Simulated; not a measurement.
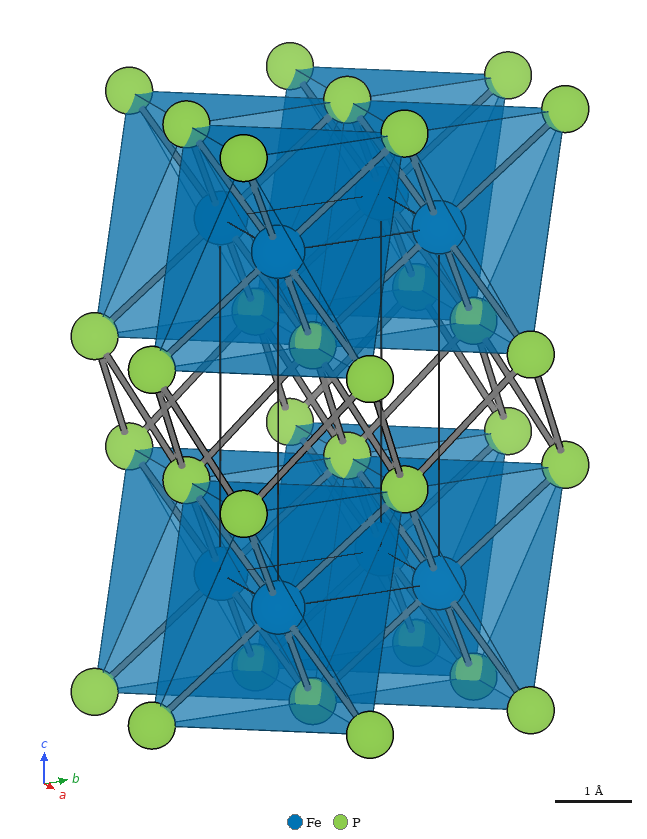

The image is a polyhedral drawing of a crystal, viewed slightly off an axis. The lines enclose the conventional unit cell; boundary atoms appear with their images. Some neighbours outside the box are added.

FeP₂, space group P-3m1 (No. 164), a = 3.008 Å, b = 3.008 Å, c = 4.790 Å, α = 90.00°, β = 90.00°, γ = 120.00°. Its origin is a structure type filled with these elements by a generator (whether the compound takes this form wasn't checked). Earlier steps of the study, as a rule a relaxation of our own, may have changed the cell and positions, so they can lie some per cent off the listed ones. It was the input of a calculation with the program.

This one geometry was computed with an electronic-structure code (DFT, plane waves, PAW) at four levels of theory: PBEsol, r2SCAN, LDA and PBE with spin-orbit coupling.

Q: Which level gives the highest pressure at this volume, and what does that say about its equilibrium volume?

A: Highest: r2SCAN (0.8 GPa), which points to the largest equilibrium volume. Lowest, with the smallest volume: LDA (-9.9 GPa). Levels within 0.5 GPa of each other can't be told apart.

Q: How does the band gap change with the level of theory?

A: All levels give a metal.

Q: Collect the results in a table.

A:
| level | cutoff (eV) | k-mesh of the run's cell | gap (eV) | pressure (GPa) | absolute moment (μB/atom) |
| --- | --- | --- | --- | --- | --- |
| PBEsol | 420 | 12×12×8 | metal | -6.1 | 0.46 |
| r2SCAN | 500 | 12×12×8 | metal | 0.8 | 0.66 |
| LDA | 420 | 12×12×8 | metal | -9.9 | 0.42 |
| PBE with spin-orbit coupling | 420 | 12×12×8 | metal | 0.0 | 0.47 |

Gaps are taken on the k-mesh, the band path or extra points of each run.

Wall-clock times with 3 atoms in the input: PBEsol single point, 6.8 s; LDA single point, 7.4 s; r2SCAN single point, 20 s; PBE single point with spin-orbit coupling, 1.7 min. They ran on 2 threads of Arm Neoverse V2. Launch command: `dft run input.yaml --threads 2 --pin off --max-ram 2662MiB --backend cpu --events-out ev --progress --plain --runs-dir out`. The times give a sense of scale, and aren't a controlled comparison. The hosts were shared with other jobs. The program was a development build.
